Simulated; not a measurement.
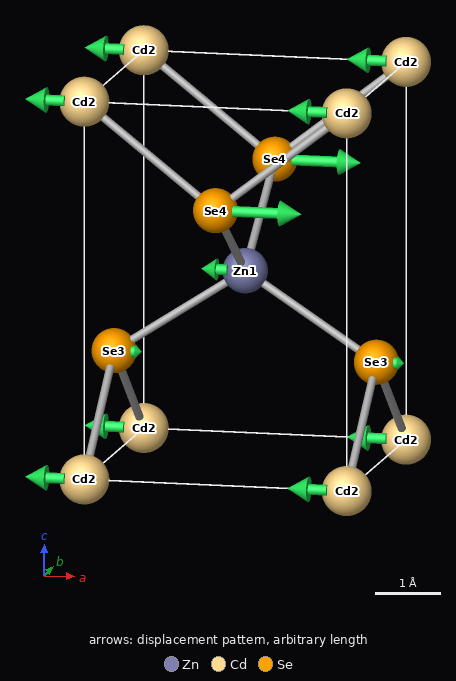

One vibrational mode of solid ZnCdSe₂ (a generated structure) at the zone centre. The green arrows are the displacements of the atoms (eigenvector over the root of the mass), of arbitrary overall length and sign. A ball-and-stick model of the cell of the calculation, seen slightly off an axis.

These are results of DFT PBE, scalar-relativistic, plane waves, PAW, not measurements. Set-up: plane-wave cutoff 420 eV; k-point mesh 6 × 6 × 6; occupations fixed; no spin polarisation.

Frequencies are those without the non-analytic (LO–TO) term.

**Give the symmetry, activity and frequency of this mode.**

This is the E mode (doubly degenerate; one member of the set is drawn) at 166 cm⁻¹, optical level 3 of 6, counted from below, infrared- and Raman-active by symmetry. All motion is along a; it stretches the Cd–Se bonds (2.67 Å); the kinetic energy is shared as Se 63 %, Cd 30 %, Zn 7 %. Its infrared intensity is 7.5 (D/Å)²/amu for the set.

Cost: the PBE phonon run behind this needed 21 min of wall time on one thread of Intel Xeon at 2.7 GHz, with a peak memory of 1.9 GiB. The host was shared with other jobs. The program was a development build.
